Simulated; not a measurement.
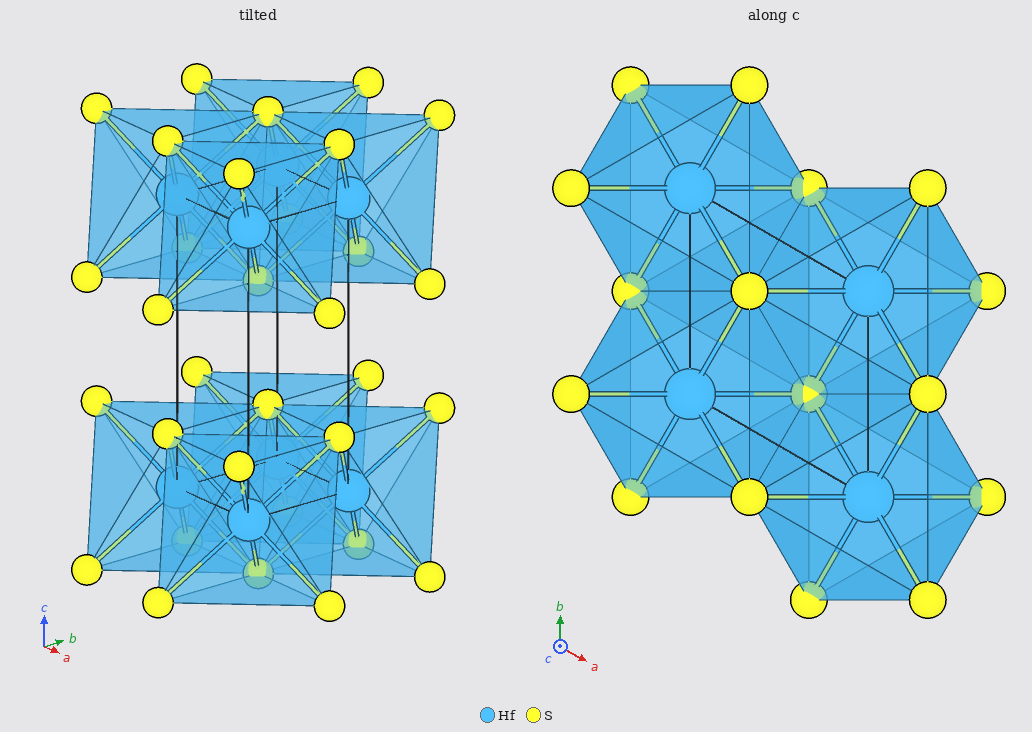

Polyhedral representation of a periodic structure, projected slightly off an axis and along the c axis. The lines enclose the conventional unit cell; boundary atoms appear with their images. Some neighbours outside the box are added.

HfS$_{2}$, cadmium iodide (CdI₂, 1T) type, space group P-3m1 (No. 164), a = 3.449 Å, b = 3.449 Å, c = 5.996 Å, α = 90.00°, β = 90.00°, γ = 120.00°. Provenance: a structure type filled with these elements by a generator (whether the compound takes this form wasn't checked). The cell was then strained or its atoms displaced on purpose. The program was used for an electronic-structure calculation on it.

This one geometry was computed with an electronic-structure code (DFT, plane waves, PAW) at three levels of theory: r2SCAN, PBE and HSE06.

Q: How does the band gap change with the level of theory?

A: PBE: a gap of 0.36 eV, indirect; r2SCAN: a gap of 0.66 eV, indirect; HSE06: a gap of 1.09 eV, indirect.

Q: Collect the results in a table.

A:
| level | cutoff (eV) | k-mesh of the run's cell | gap (eV) | pressure (GPa) |
| --- | --- | --- | --- | --- |
| r2SCAN | 500 | 12×12×4 | 0.66 | 8.2 |
| PBE | 420 | 12×12×4 | 0.36 | 9.1 |
| HSE06 | 420 | 6×6×4 | 1.09 | 8.6 |

Gaps are taken on the k-mesh, the band path or extra points of each run.

Wall time of the runs with 3 atoms in the input: PBE single point, 4.7 s; r2SCAN single point, 8.2 s; HSE06 single point, 2.4 min. They ran on 4 threads of Intel Xeon at 2.5 GHz (Skylake/Cascade Lake). Launch command: `dft run input.yaml --threads 4 --pin off --max-ram 4608MiB --backend cpu --events-out ev --progress --plain --runs-dir out`. This isn't a like-for-like benchmark. The hosts were shared, and the program was a development build.
